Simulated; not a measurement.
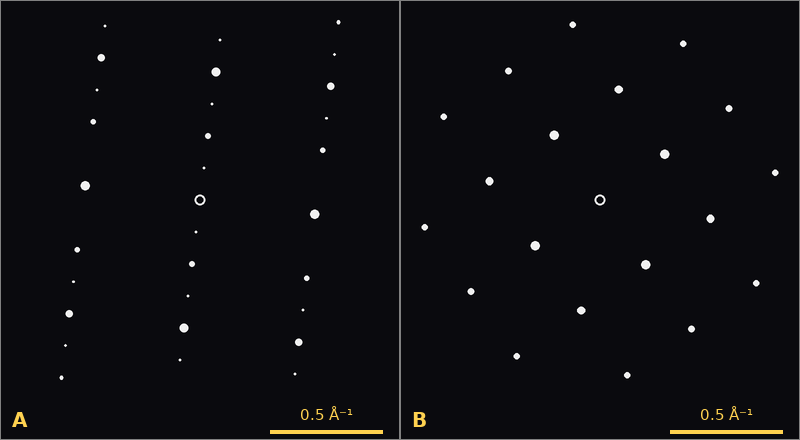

Kinematic electron diffraction patterns (200 kV, B = 0.5 Å², same scale, each along a low-index zone) of two structures of composition AgCl, each relaxed at zero pressure with the program, DFT PBE, scalar-relativistic, plane waves, PAW.

The structures (standard cells):
1. P6_3/mmc (No. 194), a = 3.844 Å, c = 13.799 Å (hexagonal axes), 8 atoms; generated start, possibly hypothetical
2. Fm-3m (No. 225), a = 5.612 Å, 8 atoms; generated start, possibly hypothetical

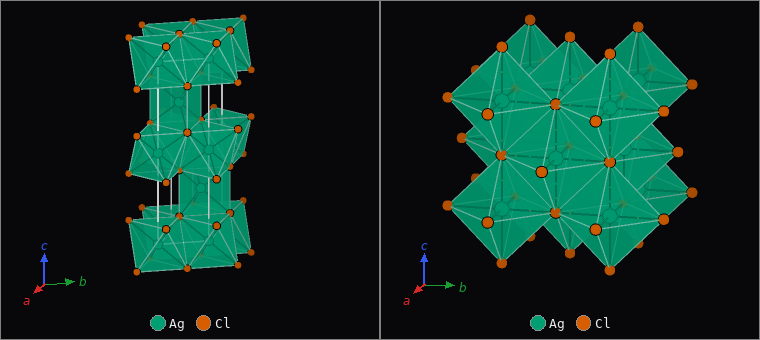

Drawings of the structures 1 to 2, from left to right (each may span several cells).

Which pattern belongs to which structure, and along which zone?

Answer. A is structure 1 along [210] or an equivalent direction: rectangular net of 0 0 2 (weak) at d = 6.90 Å and 1 -2 0 at d = 1.92 Å, 90.0° apart (some points of this net are extinct or too weak to see). B is structure 2 along [001] or an equivalent direction: square net of 2 0 0 at d = 2.81 Å and 0 2 0 at d = 2.81 Å, 90.0° apart.

Which structure lies lowest at this level of theory, and by how much?

Answer. Structure 2 (Fm-3m, 22.09 Å³ an atom) is the lowest of these; structure 1 (P6_3/mmc, 22.07 Å³ an atom) lies about 22 meV an atom higher. These are static energies at 0 K; other structures, not shown, may lie lower still.

Cost: of two timed runs behind this (PBE cell relaxation; inputs of 6 to 8 atoms), the shorter needed 74 s of wall time and the longer 1.9 min, on one thread of Arm Neoverse V1. Launch command: `dft run input.yaml --threads 1 --pin off --max-ram 2560MiB --backend cpu --events-out ev --progress --plain --runs-dir out`. The hosts were shared with other jobs. The program was a development build.
